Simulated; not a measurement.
# Geometry relaxation of SnO (part 2 of 2)

SnO (Fm-3m, 2 atoms in the cell); DFT, PBEsol, plane waves, PAW, no spin polarisation; cutoff 420 eV, 8×8×8 k-mesh, Fermi–Dirac smearing of 0.02 eV. The structure was built on a prototype by a generator. The geometry comes from this level: PBE.

Geometry of the input (Å; fractional positions):
```
0.0000  2.5588  2.5588
2.5588  0.0000  2.5588
2.5588  2.5588  0.0000
Sn 0.0000  0.0000  0.0000
O  0.5000  0.5000  0.5000
```

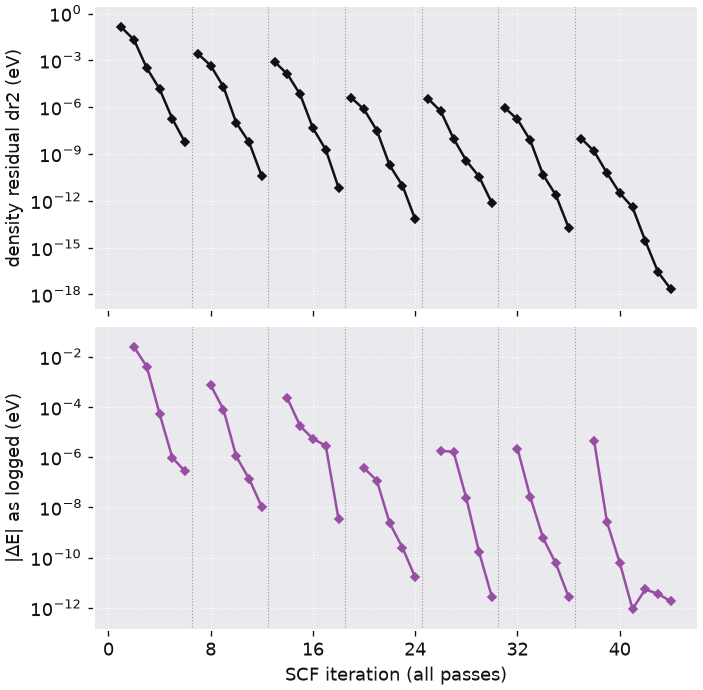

Figure 1. Convergence of the self-consistent field: density residual dr2 and size of the energy change against the SCF iteration. The dotted lines part the SCF passes of the relaxation: geometry steps, rejected trials and re-solves on a re-selected basis. The 7 passes take 6 to 8 iterations each, 44 in all.

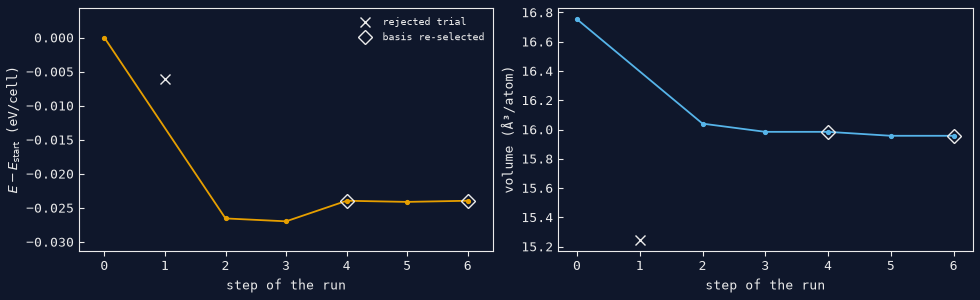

Figure 2. Progress of the relaxation, step by step (the first geometry is step 0 here and step 1 in the log).

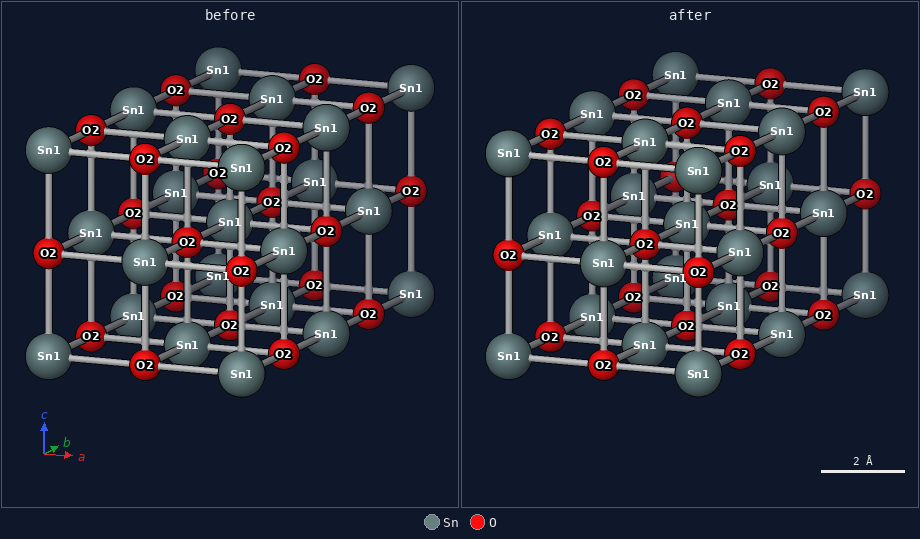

Figure 3. Before (left) and after (right) the relaxation, at one scale (ball-and-stick view of the cell 4 times as large as that of the calculation, set on its symmetry axes, repeated 1 × 2 × 1, seen slightly off an axis). Over 4 geometry steps the energy falls by 24.1 meV per cell of the calculation. All forces vanish by symmetry, so only the cell relaxes. Pressure: −4.61 GPa at the start and −0.01 GPa at the end. The line search rejected the trial step at point 1 (counted from 0) and went back. The atoms keep their places relative to the cell (all moves are under 0.005 Å). The drawn cell changes as follows: a = b = c 5.118 → 5.035 Å (−1.6 %); the volume changes by −4.8 %. Among the contacts that change: Sn1–O2 2.559 → 2.518 Å. The space group stays Fm-3m (No. 225). The energy change given includes the shifts at the re-selections in mid-walk, which come without any move. A last SCF at the same geometry on a re-selected plane-wave basis shifts the energy by +0.2 meV per cell of the calculation. (Atoms are counted from 1 in the order of the input.)

```
basis re-selected at this cell: Δ(F+E_penalty+E_count) = +1.686e-4 eV, ΔP = -0.004 GPa vs the last step (what re-selecting the basis moved, of the pressure what is left beyond the Pulay correction that the steps carried, after the strain that the cell walked since its last selection, with what the two solves' SCF thresholds leave and, on support functions, any second-order correction that the steps lacked; it is no measure of the basis error at this ecutwfc). This SCF's stress stands 8.56e-3 GPa from its target on what of the cell is left free (relax.cell.stress_tol is 5.00e-2 GPa) and its largest allowed force component is 7.07e-30 eV/Å (relax.f_tol is 5.00e-3 eV/Å): within both
SCF converged after 8 iterations
Free energy (F): -6509.812459 eV
Harris-Foulkes:  -6509.812459 eV  (|F-HF|=0.00e0)
Internal energy: -6509.812459 eV  (E = F + TS)
E sigma→0 (E₀):  -6509.812459 eV
Fermi energy:    11.267687 eV
--- Per-component energies (eV) ---
  E_band       = -63.384526
  E_kinetic    = 358.744580
  E_local      = -1009.746578  (includes V_loc(G=0)·N_el)
  E_nonlocal   = 17.041538
  E_hartree    = 572.487020
  E_xc         = -453.372255
  E_vxc        = -191.609682  (∫ρ·V_xc dr)
  E_paw        = -4212.537923  (= ΣΔE_a)
  E_vpaw       = -382.790723  (= ΣTr[D̂ρ^β])
  E_aug_tail   = 0.002299  (compensation charges beyond the density's cutoff)
  E_ewald      = -1782.751268
  E_core_change = 0.320128  (= ΣΔE_core)
  E_smearing   = -0.000000  (= −TS)
  E_closure    = -0.000000  (closes the sum)
  Σ components = -6509.812459   (vs F -6509.812459, Δ=0.00e0)
--- Forces (eV/Å), atoms counted from 1 ---
  atom   1  Sn    -0.00000000     0.00000000    -0.00000000
  atom   2  O      0.00000000    -0.00000000    -0.00000000
  max |Σ_I F_I| component: 1.32e-29 eV/Å
--- Stress (GPa, compression-positive) ---
       -0.008559      -0.000000      -0.000000
       -0.000000      -0.008559       0.000000
       -0.000000       0.000000      -0.008559
  P = ⅓ Tr σ = -0.0086 GPa (-0.086 kbar)
--- Band table (eV; the first three rows and the last of 29) ---
  k-point 0: bands = ["-10.3380", "-10.3380", "-10.3380", "-10.2713", "-10.2713", "-7.7254", "4.3672", "7.6513", "7.6513", "7.6513", "19.0005", "19.0005", "19.0005", "21.1301"]
  k-point 1: bands = ["-10.3373", "-10.3308", "-10.3308", "-10.2736", "-10.2736", "-7.6329", "3.9845", "7.6770", "7.6770", "8.0937", "16.9965", "18.1460", "18.1460", "20.2810"]
  k-point 2: bands = ["-10.3363", "-10.3246", "-10.3246", "-10.2676", "-10.2676", "-7.3974", "3.2655", "7.7472", "7.7472", "8.9700", "14.4653", "16.8047", "16.8047", "20.1731"]
  k-point 28: bands = ["-10.4884", "-10.3117", "-10.3117", "-10.2642", "-10.2292", "-6.5502", "4.6049", "5.3501", "5.3501", "10.0501", "14.3242", "14.6819", "14.6819", "22.4040"]
--- Relaxed structure (5 steps of the walk, 4 accepted, 2 SCFs on fresh bases) ---
  F+E_penalty+E_count = -6509.81245905 eV   max|allowed force component| = 7.067e-30 eV/Å   (the final SCF, on the basis selected at the relaxed cell)
  cell:  # Å, volume = 31.9143 Å³
    - [8.439210163271473e-35, 2.517589992162511, 2.517589992162511]
    - [2.517589992162511, 1.0509204584059e-34, 2.517589992162511]
    - [2.517589992162511, 2.517589992162511, -5.891523913035524e-35]
  atoms:
    - { symbol: Sn, position: [1.24787919673141e-47, -1.2033120825624308e-47, -1.2211389282300225e-47] }
    - { symbol: O, position: [0.5, 0.5, 0.5] }
```

### File v_z.tsv
```
# z_ang	v_es[eV]	v_tot[eV]
# format = dft-planar-average/11
# xc	pbesol
# density_cutoff_ev	1680
# datasets	Sn=:simpson_from_first_knot:soft:shift=-491537	O=:simpson_from_first_knot:soft:shift=-234619
# lattice	0.000000000	2.517589992	2.517589992
# lattice	2.517589992	0.000000000	2.517589992
# lattice	2.517589992	2.517589992	-0.000000000
# sites	2
# site	50	-0.000000000	0.000000000	0.000000000
# site	8	2.517589992	2.517589992	2.517589992
0.000000	9.105427e0	-3.958796e0
0.148350	8.880040e0	-4.042601e0
0.296701	8.304748e0	-4.229633e0
0.445051	7.635874e0	-4.348805e0
0.593402	7.184123e0	-4.202760e0
0.741752	7.205175e0	-3.661945e0
0.890102	7.708640e0	-2.820515e0
1.038453	8.110432e0	-2.308938e0
1.186803	8.204362e0	-2.283642e0
1.335154	8.077827e0	-2.549788e0
1.483504	7.709692e0	-3.056140e0
1.631855	7.341385e0	-3.526451e0
1.780205	7.196380e0	-3.709412e0
1.928555	7.341385e0	-3.526451e0
2.076906	7.709692e0	-3.056140e0
2.225256	8.077827e0	-2.549788e0
2.373607	8.204362e0	-2.283642e0
2.521957	8.110432e0	-2.308938e0
2.670307	7.708640e0	-2.820515e0
2.818658	7.205175e0	-3.661945e0
2.967008	7.184123e0	-4.202760e0
3.115359	7.635874e0	-4.348805e0
3.263709	8.304748e0	-4.229633e0
3.412059	8.880040e0	-4.042601e0
```

### Trajectory as extended XYZ (Å, eV, eV/Å), 7 frames, from step=1 to step=7
```
2
Lattice="0.0000 2.5588 2.5588 2.5588 0.0000 2.5588 2.5588 2.5588 0.0000" Properties=species:S:1:pos:R:3:forces:R:3 step=1 energy=-6509.78851 pressure_GPa=-4.61
Sn    0.0000    0.0000    0.0000    0.0000   0.0000   0.0000
O     2.5588    2.5588    2.5588    0.0000   0.0000   0.0000
2
Lattice="0.0000 2.4797 2.4797 2.4797 0.0000 2.4797 2.4797 2.4797 0.0000" Properties=species:S:1:pos:R:3:forces:R:3 step=2 energy=-6509.79456 pressure_GPa=5.63 accepted=F
Sn    0.0000    0.0000    0.0000    0.0000   0.0000   0.0000
O     2.4797    2.4797    2.4797    0.0000   0.0000   0.0000
2
Lattice="0.0000 2.5219 2.5219 2.5219 0.0000 2.5219 2.5219 2.5219 0.0000" Properties=species:S:1:pos:R:3:forces:R:3 step=3 energy=-6509.81506 pressure_GPa=-0.39
Sn    0.0000    0.0000    0.0000    0.0000   0.0000   0.0000
O     2.5219    2.5219    2.5219    0.0000   0.0000   0.0000
2
Lattice="0.0000 2.5190 2.5190 2.5190 0.0000 2.5190 2.5190 2.5190 0.0000" Properties=species:S:1:pos:R:3:forces:R:3 step=4 energy=-6509.81548 pressure_GPa=-0.01
Sn    0.0000    0.0000    0.0000    0.0000   0.0000   0.0000
O     2.5190    2.5190    2.5190    0.0000   0.0000   0.0000
2
Lattice="0.0000 2.5190 2.5190 2.5190 0.0000 2.5190 2.5190 2.5190 0.0000" Properties=species:S:1:pos:R:3:forces:R:3 step=5 energy=-6509.81246 pressure_GPa=-0.19
Sn    0.0000    0.0000    0.0000    0.0000   0.0000   0.0000
O     2.5190    2.5190    2.5190    0.0000   0.0000   0.0000
2
Lattice="0.0000 2.5176 2.5176 2.5176 0.0000 2.5176 2.5176 2.5176 0.0000" Properties=species:S:1:pos:R:3:forces:R:3 step=6 energy=-6509.81263 pressure_GPa=-0.00
Sn    0.0000    0.0000    0.0000    0.0000   0.0000   0.0000
O     2.5176    2.5176    2.5176    0.0000   0.0000   0.0000
2
Lattice="0.0000 2.5176 2.5176 2.5176 0.0000 2.5176 2.5176 2.5176 0.0000" Properties=species:S:1:pos:R:3:forces:R:3 step=7 energy=-6509.81246 pressure_GPa=-0.01
Sn    0.0000    0.0000    0.0000    0.0000   0.0000   0.0000
O     2.5176    2.5176    2.5176    0.0000   0.0000   0.0000
```

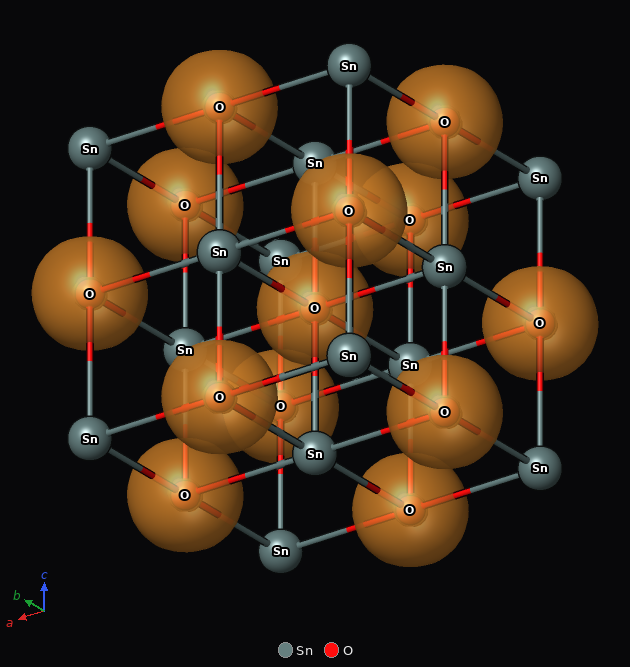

Figure 4. Isosurface of the electron localisation function at 0.6 (orange), seen at an oblique angle. Core shells and regions of very low density are left out. Sticks mark near contacts. The outline is the cell set on symmetry axes. Along the contacts the grid gives the following. Sn–O (2.52 Å): the ELF is about 0.20 at the midpoint. In a PAW calculation such maps are meaningful between the atoms, not at the nuclei.

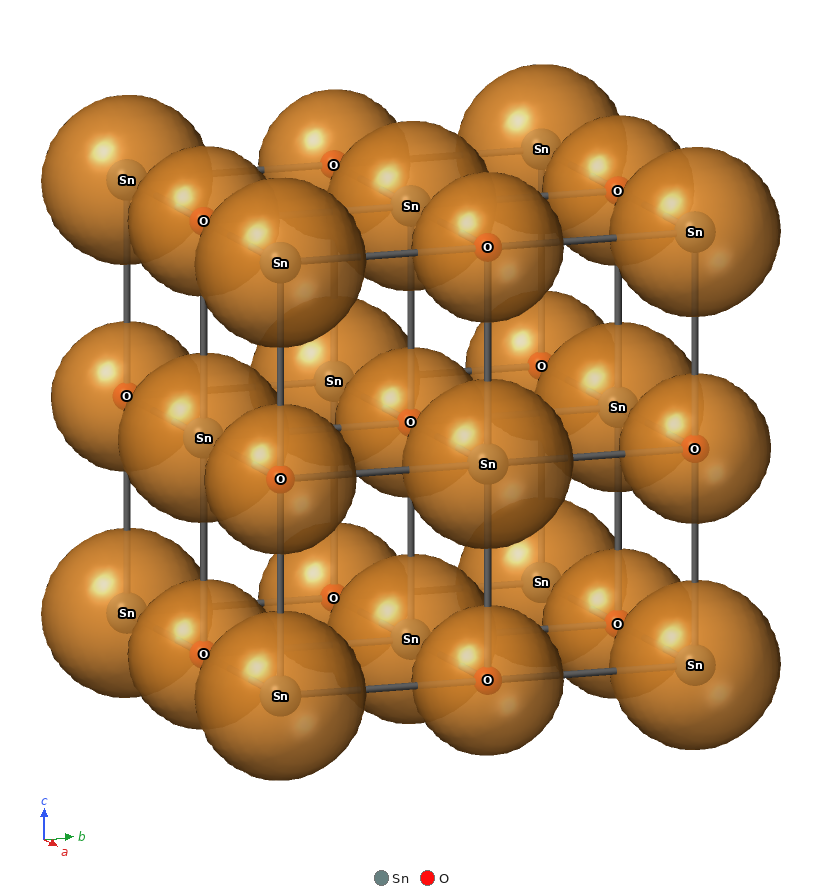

Figure 5. Isosurface of the valence charge density (pseudo) at 0.6 e/Å³ (orange), seen slightly off an axis. Sticks mark near contacts. The outline is the cell set on symmetry axes. At this value the density breaks into separate islands; it holds about 75 % of the electrons treated as valence (semicore included). It is pinched off along the Sn–O (2.52 Å) contacts. On the grid the lowest density along these lines, outside the cores, is 0.28 e/Å³ (Sn–O, 2.52 Å).

Timing: the PBEsol relaxation behind this (2 atoms in its input) took 4.2 s of wall time on 2 threads of Intel Xeon Platinum 8488C (Sapphire Rapids), with a peak memory of 0.36 GiB. Launch command: `dft run input.yaml --threads 2 --pin off --max-ram 2211MiB --backend cpu --events-out ev --progress --plain --runs-dir out`. The host was shared, and the program was a development build.
